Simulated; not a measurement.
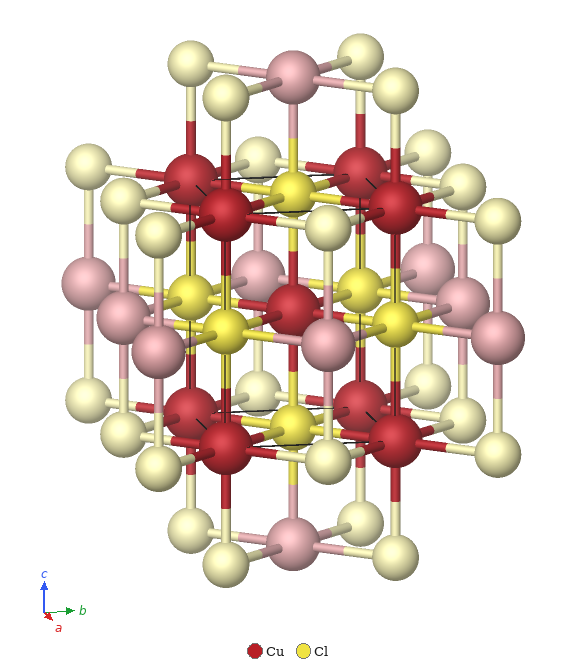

Drawn in the ball-and-stick manner and seen slightly off an axis. The frame is the conventional unit cell; atoms at its boundary are shown with their periodic copies. Periodic images bonded to atoms of the box are shown as well, in fainter colours.

CuCl, space group I4/mmm (No. 139), a = 3.593 Å, b = 3.593 Å, c = 4.941 Å, α = 90.00°, β = 90.00°, γ = 90.00°. Provenance: a structure type filled with these elements by a generator (whether the compound takes this form wasn't checked). The cell was then strained or its atoms displaced on purpose. A calculation with the program used it as input.

This one geometry was computed with an electronic-structure code (DFT, plane waves, PAW) at three levels of theory: r2SCAN, PBE and HSE06. It was relaxed with r2SCAN and then strained.

Question: Which level gives the highest pressure at this volume, and what does that say about its equilibrium volume?

Answer: Highest: PBE (4.2 GPa) and HSE06 (4.6 GPa), which points to the largest equilibrium volume. Lowest, with the smallest volume: r2SCAN (2.1 GPa). Levels within 0.5 GPa of each other can't be told apart.

Question: How does the band gap change with the level of theory?

Answer: PBE: a gap of 0.40 eV, indirect; r2SCAN: a gap of 0.96 eV, indirect; HSE06: a gap of 2.33 eV, indirect.

Question: Collect the results in a table.

Answer:
| level | cutoff (eV) | k-mesh of the run's cell | gap (eV) | pressure (GPa) |
| --- | --- | --- | --- | --- |
| r2SCAN | 500 | 8×8×8 | 0.96 | 2.1 |
| PBE | 420 | 8×8×8 | 0.40 | 4.2 |
| HSE06 | 420 | 6×6×6 | 2.33 | 4.6 |

Gaps are taken on the k-mesh, the band path or extra points of each run.

Wall times with 2 atoms in the input: PBE single point, 1.8 s; r2SCAN single point, 3.4 s; HSE06 single point, 59 s. They ran on 4 threads (processor not recorded). Launch command: `dft run input.yaml --threads 4 --pin off --max-ram 3686MiB --backend cpu --events-out ev --progress --plain --runs-dir out`. This isn't a like-for-like benchmark. The program was a development build.
